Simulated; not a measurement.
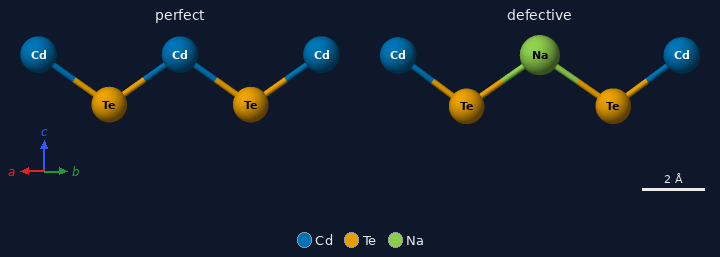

Left: perfect CdTe. Right: the same region with one point defect, after relaxing the atoms in a supercell of 64 sites. A ball-and-stick model of the atoms within 4.6 Å of one point, in a slice 4.2 Å thick across the line of sight, seen along [110].

Computed with DFT, HSE06, PAW, plane waves. Set-up: plane-wave cutoff 420 eV; k-point mesh 1 × 1 × 1; mesh shifted by (0.25, 0.25, 0.25); no spin polarisation. Fermi-Dirac smearing of 0.01 eV. A uniform background neutralises the charged cell. The axes drawn are those of the host's conventional cell.

### What kind of defect was made?

A cadmium atom is replaced by sodium.

The charge state of the cell is −1.

### What does the relaxation do around it?

In the host the Cd atom has 4 Te at 2.81 Å; the Na atom ends with 4 Te at 2.90 Å. Of the host's atoms, a tellurium atom moves furthest from its site, by 0.10 Å.

Limits of the set-up: the cell is charged, on a uniform background, and energies carry no finite-size correction.

Run time: the HSE06 relaxation behind this (64 atoms in its input) needed 1.7 min of wall time on one NVIDIA GB200 GPU, with 8 threads of Arm Neoverse V2. The machine was shared with other jobs. The program was a development build.
